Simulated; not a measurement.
Geometry relaxation, with input and output: Mo₃Si (part 2 of 2)

Continued. System: Mo₃Si (P4/mmm, 4 atoms in the cell). Method: DFT, PBE, plane waves, PAW, no spin polarisation; cutoff 420 eV, 14×14×10 k-mesh, fixed occupations. The structure was made by a generator, so it may or may not be a known phase. Some settings of this run were made unusual or wrong on purpose.

Geometry of the input (Å; fractional positions):
```
3.5876  0.0000  0.0000
0.0000  3.5876  0.0000
0.0000  0.0000  5.2733
Si 0.0000  0.0000  0.5000
Mo 0.0000  0.0000  0.0000
Mo 0.5000  0.5000  0.5000
Mo 0.5000  0.5000  0.0000
```

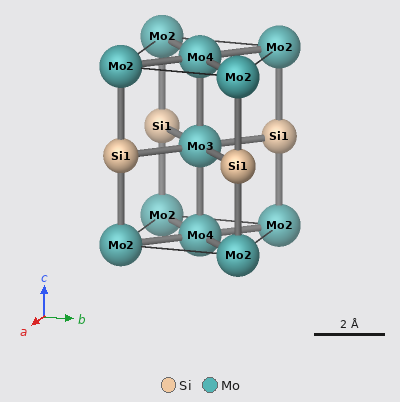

Figure 1. The geometry at step 3 of the log (ball-and-stick view of the cell of the calculation, seen slightly off an axis; atoms are numbered from 1 in the order of the input).

Log, continued:
```
SCF iter   1: F=—  HF=-15500.029913 eV  |F-HF|=—  |Δ(HF+E_count)|=         —  Δρ=6.18e-5  dr2=1.12e-7  ethr=3.66e-8  ⟨swp⟩=3.5  Hψ=38314  notcnv=0  defer=637
preconditioner: auto → Resta (q_TF=auto, 2.555 Å⁻¹)  ε∞=26.4  [insulator: Δε(μ)=0.001 eV  Ē_g=4.180 eV  n_scr=20 (ndim 8)  ℏωp=21.1 eV  f_vac=0.000  ε∞_Penn≈26.4]
SCF iter   2: F=—  HF=-15500.030095 eV  |F-HF|=—  |Δ(HF+E_count)|=   1.82e-4  Δρ=3.14e-5  dr2=3.37e-8  ethr=2.43e-10  ⟨swp⟩=2.0  Hψ=8682  notcnv=0  defer=241
SCF iter   3: F=—  HF=-15500.030096 eV  |F-HF|=—  |Δ(HF+E_count)|=   1.80e-6  Δρ=9.08e-6  dr2=3.04e-8  ethr=7.32e-11  ⟨swp⟩=2.0  Hψ=7915  notcnv=0  defer=241
SCF iter   4: F=—  HF=-15500.030097 eV  |F-HF|=—  |Δ(HF+E_count)|=   1.28e-7  Δρ=1.06e-6  dr2=7.37e-10  ethr=6.60e-11  ⟨swp⟩=2.0  Hψ=6789  notcnv=0  defer=241
SCF iter   5: F=—  HF=-15500.030097 eV  |F-HF|=—  |Δ(HF+E_count)|=  3.93e-10  Δρ=4.03e-7  dr2=1.29e-10  ethr=1.60e-12  ⟨swp⟩=2.0  Hψ=7689  notcnv=0  defer=241
SCF iter   6: F=—  HF=-15500.030097 eV  |F-HF|=—  |Δ(HF+E_count)|=  1.64e-11  Δρ=4.50e-7  dr2=3.12e-10  ethr=1.00e-12  ⟨swp⟩=9.1  Hψ=25112  notcnv=0  recentre
SCF iter   7: F=-15500.030097 eV  HF=-15500.030097 eV  |F-HF|=9.09e-12  |Δ(HF+E_count)|=  4.18e-11  Δρ=1.52e-7  dr2=1.44e-11  ethr=1.00e-12  ⟨swp⟩=3.0  Hψ=20632  notcnv=0
WARN: a fill by count may have filled part of one level: at k-index 2 the highest filled band, 16.422804 eV, and the lowest empty band, 16.422804 eV, stand 3.553e-15 eV apart, within the solve's uncertainty, 6.325e-6 eV. If they are one level, whatever splits it, however little, can move the result. A smearing (`scf.occupations.method` with a `width`) well over the split that the run's distortions make, where the deck can take one, can fill the level evenly. On an open shell (a free atom, a radical) an even fill, a smearing's or one that the run's symmetry operations hold, can lie tenths of an eV above a state that splits the level, and an energy difference taken against it is then off by as much. To look for that state on an open shell, re-run with `crystal.symmetry.detect: false`, without `crystal.symmetry.time_reversal: true` (on a non-collinear deck from a starting moment too), where the deck allows it, and compare the energies; that run can end on one of several states, or fail to converge. If the gap is true, a tighter SCF threshold (`scf.convergence.dr2_threshold`, or `saddle.dr2_threshold`, `phonons.dr2_threshold` by `fd` or `hamiltonian.hubbard.lr.dr2_threshold` where that key governs the SCF) lowers that uncertainty; where it stays it is the eigensolver's: a larger `scf.n_extra_bands` or, on support functions, `scf.eigensolver.kind: davidson` lowers it. See `scf.occupations.method`, Limitations, in the input reference
SCF 5 converged in 7 iterations: F = -15500.030097 eV  dr2 = 1.44e-11
relax step   5: F+E_penalty+E_count = -15500.03009659 eV  Δ(F+E_penalty+E_count) = -8.343e-5 eV  max|allowed force component| = 3.353e-30 eV/Å  Δτ_max = 0.0000 Å  P = +0.012 GPa  Ω = 68.268 Å³  stress off target by 1.30e-2 GPa  SCF on the basis re-selected at this cell (its energy is not comparable with the rows above)  (7 SCF iters)
```

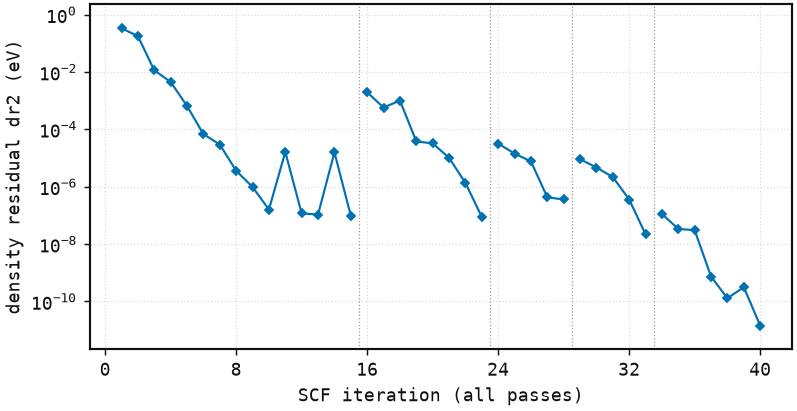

Figure 2. Convergence of the self-consistent field: density residual dr2 against the SCF iteration. The dotted lines part the SCF passes of the relaxation: geometry steps, rejected trials and re-solves on a re-selected basis. The 5 passes take 5 to 15 iterations each, 40 in all.

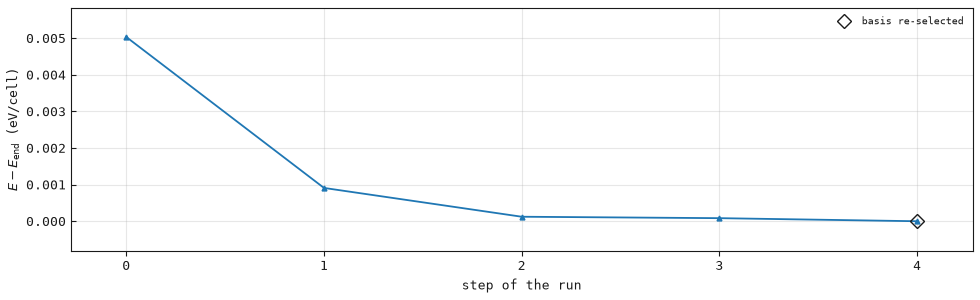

Figure 3. Progress of the relaxation, step by step (the first geometry is step 0 here and step 1 in the log).

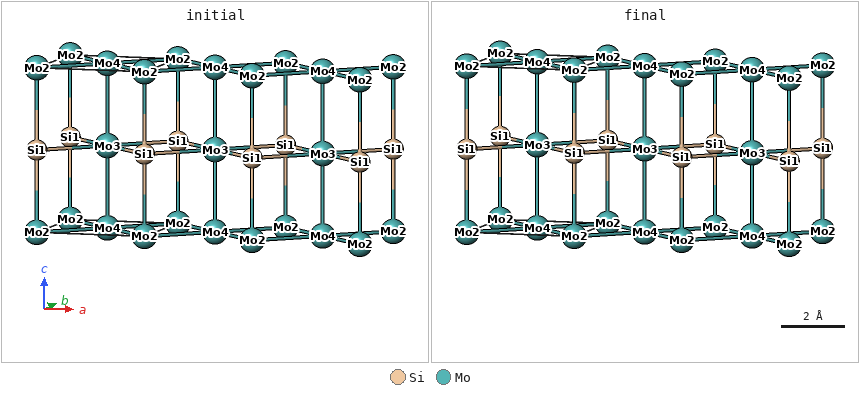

Figure 4. Before (left) and after (right) the relaxation, at one scale (ball-and-stick view of the cell of the calculation, repeated 3 × 1 × 1, seen slightly off an axis). The energy falls by 5.0 meV per cell of the calculation in 3 geometry steps. All forces vanish by symmetry, so only the cell relaxes. Pressure: 0.82 GPa at the start and 0.01 GPa at the end. The atoms keep their places relative to the cell (all moves are under 0.005 Å). The drawn cell changes as follows: a = b 3.588 → 3.581 Å (−0.2 %), c 5.273 → 5.324 Å (+1.0 %); the volume changes by +0.6 %. Among the contacts that change: Si1–Mo2 2.637 → 2.662 Å, Mo3–Mo4 2.637 → 2.662 Å, Si1–Mo3 2.537 → 2.532 Å, Mo2–Mo4 2.537 → 2.532 Å. The space group stays P4/mmm (No. 123). A last SCF at the same geometry on a re-selected plane-wave basis shifts the energy by −0.1 meV per cell of the calculation. (Atoms are counted from 1 in the order of the input.)

```
basis re-selected at this cell: Δ(F+E_penalty+E_count) = -8.343e-5 eV, ΔP = -0.000 GPa vs the last step (what re-selecting the basis moved, of the pressure what is left beyond the Pulay correction that the steps carried, after the strain that the cell walked since its last selection, with what the two solves' SCF thresholds leave and, on support functions, any second-order correction that the steps lacked; it is no measure of the basis error at this ecutwfc). This SCF's stress stands 1.30e-2 GPa from its target on what of the cell is left free (relax.cell.stress_tol is 5.00e-2 GPa) and its largest allowed force component is 3.35e-30 eV/Å (relax.f_tol is 1.00e-2 eV/Å): within both
SCF converged after 7 iterations
Free energy (F): -15500.030097 eV
Harris-Foulkes:  -15500.030097 eV  (|F-HF|=9.09e-12)
Internal energy: -15500.030097 eV  (E = F + TS)
E sigma→0 (E₀):  -15500.030097 eV
Fermi energy:    17.051418 eV
--- Per-component energies (eV) ---
  E_band       = -316.829545
  E_kinetic    = 1365.959903
  E_local      = -3300.628798  (includes V_loc(G=0)·N_el)
  E_nonlocal   = 460.782178
  E_hartree    = 1162.843048
  E_xc         = -603.923614
  E_vxc        = -731.474151  (∫ρ·V_xc dr)
  E_paw        = -10118.593501  (= ΣΔE_a)
  E_vpaw       = -437.154955  (= ΣTr[D̂ρ^β])
  E_aug_tail   = 0.000145  (compensation charges beyond the density's cutoff)
  E_ewald      = -4466.469458
  E_smearing   = -0.000000  (= −TS)
  E_closure    = -0.000000  (closes the sum)
  Σ components = -15500.030097   (vs F -15500.030097, Δ=0.00e0)
--- Forces (eV/Å), atoms counted from 1 ---
  atom   1  Si     0.00000000     0.00000000     0.00000000
  atom   2  Mo    -0.00000000    -0.00000000     0.00000000
  atom   3  Mo    -0.00000000    -0.00000000     0.00000000
  atom   4  Mo    -0.00000000    -0.00000000     0.00000000
  max |Σ_I F_I| component: 1.34e-29 eV/Å
--- Stress (GPa, compression-positive) ---
        0.013024       0.000000       0.000000
        0.000000       0.013024       0.000000
        0.000000       0.000000       0.010450
  P = ⅓ Tr σ = 0.0122 GPa (0.122 kbar)
--- Band table (eV; the first three rows and the last of 216) ---
  k-point 0: bands = ["-44.9304", "-44.7578", "-44.2658", "-19.4727", "-19.4175", "-19.4175", "-18.9895", "-18.9895", "-18.6738", "-18.1919", "-17.8770", "-17.8770", "6.4037", "11.0829", "11.6097", "12.1697", "12.6061", "13.3789", "13.3789", "13.5867", "13.8021", "15.3933", "17.0514", "17.1703", "17.1703", "17.4207", "17.4207", "18.9405"]
  k-point 1: bands = ["-44.9285", "-44.7594", "-44.2662", "-19.4472", "-19.4168", "-19.4168", "-18.9902", "-18.9902", "-18.6784", "-18.2164", "-17.8771", "-17.8771", "6.4447", "11.0944", "11.5330", "12.1723", "12.6294", "13.4204", "13.4204", "13.5601", "13.7756", "15.3874", "16.8309", "16.8309", "17.2298", "17.7714", "17.7714", "18.8755"]
  k-point 2: bands = ["-44.9233", "-44.7639", "-44.2673", "-19.4149", "-19.4149", "-19.3735", "-18.9919", "-18.9919", "-18.6950", "-18.2829", "-17.8774", "-17.8774", "6.5579", "11.1254", "11.3026", "12.1790", "12.6321", "13.5378", "13.5378", "13.6655", "13.7060", "15.3718", "16.4228", "16.4228", "17.5369", "18.1753", "18.1753", "18.7433"]
  k-point 215: bands = ["-44.9004", "-44.5252", "-44.5129", "-19.6718", "-19.6718", "-19.0622", "-19.0622", "-19.0053", "-18.6854", "-18.6530", "-17.7099", "-17.7099", "8.4639", "11.7758", "11.7758", "13.1501", "13.2920", "13.4772", "14.0368", "14.0368", "15.6461", "16.0041", "16.1221", "16.1221", "17.2467", "17.3197", "17.3259", "18.3415"]
--- Relaxed structure (4 steps of the walk, 4 accepted, 1 SCFs on fresh bases) ---
  F+E_penalty+E_count = -15500.03009659 eV   max|allowed force component| = 3.353e-30 eV/Å   (the final SCF, on the basis selected at the relaxed cell)
  cell:  # Å, volume = 68.2679 Å³
    - [3.580809878513343, 0.0, 0.0]
    - [1.058664062390967e-35, 3.580809878513343, 0.0]
    - [0.0, 0.0, 5.32419602047862]
  atoms:
    - { symbol: Si, position: [-1.0295023581351593e-35, 1.225442017640196e-36, 0.49999999999999994] }
    - { symbol: Mo, position: [-3.7680703750968596e-36, -4.783811084905578e-37, 0.0] }
    - { symbol: Mo, position: [0.5, 0.5, 0.49999999999999994] }
    - { symbol: Mo, position: [0.5, 0.5, 0.0] }
```

Trajectory as extended XYZ (Å, eV, eV/Å), 5 frames, from step=1 to step=5:
```
4
Lattice="3.5876 0.0000 0.0000 0.0000 3.5876 0.0000 0.0000 0.0000 5.2733" Properties=species:S:1:pos:R:3:forces:R:3 step=1 energy=-15500.02506 pressure_GPa=0.82
Si    0.0000    0.0000    2.6367    0.0000   0.0000   0.0000
Mo    0.0000    0.0000    0.0000    0.0000   0.0000   0.0000
Mo    1.7938    1.7938    2.6367    0.0000   0.0000   0.0000
Mo    1.7938    1.7938    0.0000    0.0000   0.0000   0.0000
4
Lattice="3.5870 0.0000 0.0000 0.0000 3.5870 0.0000 0.0000 0.0000 5.3296" Properties=species:S:1:pos:R:3:forces:R:3 step=2 energy=-15500.02919 pressure_GPa=-0.76
Si    0.0000    0.0000    2.6648    0.0000   0.0000   0.0000
Mo    0.0000    0.0000    0.0000    0.0000   0.0000   0.0000
Mo    1.7935    1.7935    2.6648    0.0000   0.0000   0.0000
Mo    1.7935    1.7935    0.0000    0.0000   0.0000   0.0000
4
Lattice="3.5823 0.0000 0.0000 0.0000 3.5823 0.0000 0.0000 0.0000 5.3228" Properties=species:S:1:pos:R:3:forces:R:3 step=3 energy=-15500.02997 pressure_GPa=-0.10
Si    0.0000    0.0000    2.6614    0.0000   0.0000   0.0000
Mo    0.0000    0.0000    0.0000    0.0000   0.0000   0.0000
Mo    1.7912    1.7912    2.6614    0.0000   0.0000   0.0000
Mo    1.7912    1.7912    0.0000    0.0000   0.0000   0.0000
4
Lattice="3.5808 0.0000 0.0000 0.0000 3.5808 0.0000 0.0000 0.0000 5.3242" Properties=species:S:1:pos:R:3:forces:R:3 step=4 energy=-15500.03001 pressure_GPa=0.01
Si    0.0000    0.0000    2.6621    0.0000   0.0000   0.0000
Mo    0.0000    0.0000    0.0000    0.0000   0.0000   0.0000
Mo    1.7904    1.7904    2.6621    0.0000   0.0000   0.0000
Mo    1.7904    1.7904    0.0000    0.0000   0.0000   0.0000
4
Lattice="3.5808 0.0000 0.0000 0.0000 3.5808 0.0000 0.0000 0.0000 5.3242" Properties=species:S:1:pos:R:3:forces:R:3 step=5 energy=-15500.03010 pressure_GPa=0.01
Si    0.0000    0.0000    2.6621    0.0000   0.0000   0.0000
Mo    0.0000    0.0000    0.0000    0.0000   0.0000   0.0000
Mo    1.7904    1.7904    2.6621    0.0000   0.0000   0.0000
Mo    1.7904    1.7904    0.0000    0.0000   0.0000   0.0000
```

Run time: the run behind this (4 atoms in its input) took 2.1 min (wall time) on one thread of Arm Neoverse V1, with a peak memory of 0.55 GiB. Launch command: `dft run input.yaml --threads 1 --pin off --max-ram 2560MiB --backend cpu --events-out ev --progress --plain --runs-dir out`. The host was shared, and the program was a development build.
